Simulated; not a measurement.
## Electronic structure of AlGa$_{3}$N$_{4}$ in real space

```
Al Ga N
1.0
     5.89437    0.00000    0.00000
     0.00000    8.33697    0.00000
     0.00000    0.00000    2.94677
Al Ga N
2 6 8
Cartesian
  0.0000 4.1685 0.0000
  2.9472 0.0000 0.0000
  1.4736 2.0842 1.4734
  4.4208 6.2527 1.4734
  1.4736 6.2527 1.4734
  4.4208 2.0842 1.4734
  0.0000 0.0000 0.0000
  2.9472 4.1685 0.0000
  0.0000 6.2242 0.0000
  2.9472 2.0557 0.0000
  1.4336 4.1685 1.4734
  4.3808 0.0000 1.4734
  1.5136 0.0000 1.4734
  4.4607 4.1685 1.4734
  0.0000 2.1128 0.0000
  2.9472 6.2812 0.0000
```

Space group Cmmm; a cell that goes back to a database of computed crystals (as listed there, or changed since), not necessarily the ambient phase; started from the CaCd3O4-65 prototype, which need not be the ambient phase.

All numbers below come from DFT, r2SCAN+rVV10, plane waves, PAW.

The density is the valence pseudo-density of a PAW calculation; it isn't the true density close to the nuclei.

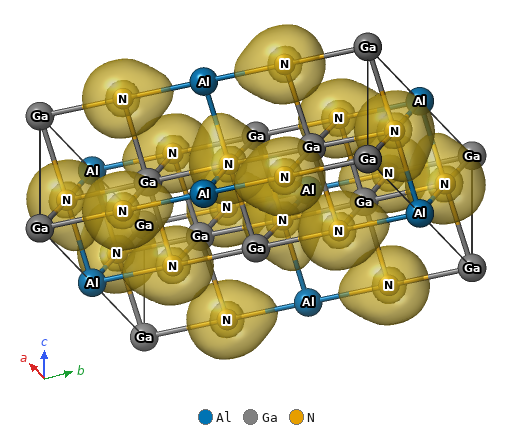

Figure 1. Isosurface of the ELF at 0.65 (yellow), seen at an oblique angle. Core shells and regions of very low density are left out. Sticks mark near contacts.

> Where are the electrons localised?

The ELF exceeds this value in eight regions on N in which the atom's valence shell and bonds are merged, counted in one cell of 16 atoms. Regions shared between cells count once. Along the contacts the grid gives the following. Al–N (2.06 Å): the ELF peaks at about 0.85 in the valence shell of N, 0.8 Å from its nucleus, and is about 0.80 at the midpoint. Ga–N (2.08 Å): the ELF peaks at about 0.80 in the valence shell of N, 0.7 Å from its nucleus, and is about 0.35 at the midpoint.

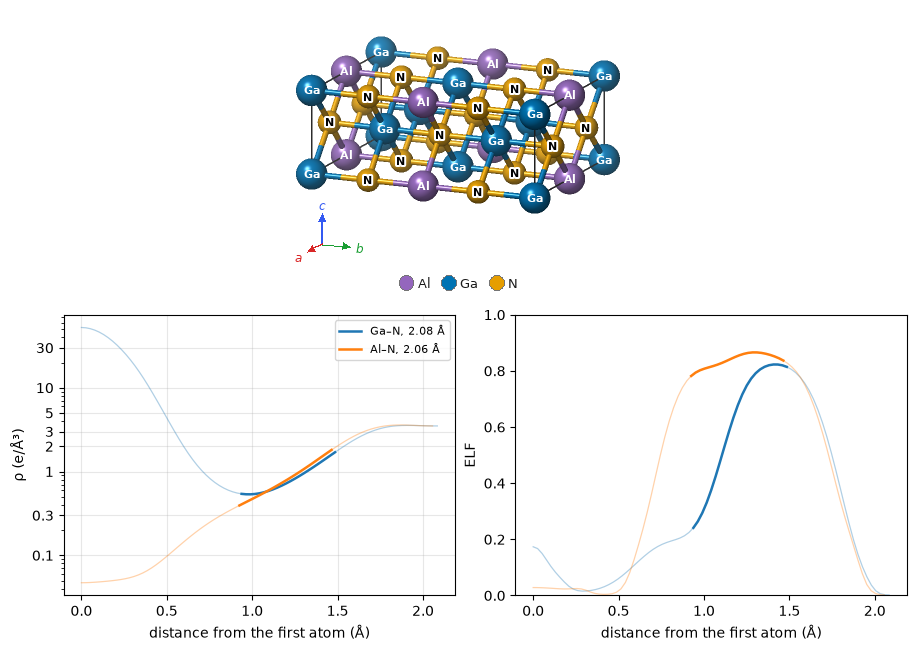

Figure 2. Valence charge density (pseudo) and ELF along straight lines between neighbouring atoms. Thin, pale parts lie inside the atomic spheres. The structure is drawn too.

> What can be read from the curves?

Ga–N (2.08 Å): ρ is about 0.55 e/Å³ halfway; the ELF peaks at about 0.80 in the valence shell of N, 0.7 Å from its nucleus, and is about 0.35 at the midpoint.
Al–N (2.06 Å): the density is about 0.5 e/Å³ at the midpoint; the ELF peaks at about 0.85 in the valence shell of N, 0.8 Å from its nucleus, and is about 0.80 at the midpoint.

> Does the calculation give a band gap?

It is gapped, with a Kohn–Sham gap of 1.5 eV on the k-point mesh, an upper bound to the gap of this method.

Timing: the r2SCAN+rVV10 single point behind this (8 atoms in its input) took 15 s of wall time on 4 threads of Arm Neoverse V1, with a peak memory of 0.75 GiB. Command: `dft run input.yaml --threads 4 --pin off --max-ram 4608MiB --backend cpu --events-out ev --progress --plain --runs-dir out`. The host was shared with other jobs. The program was a development build.
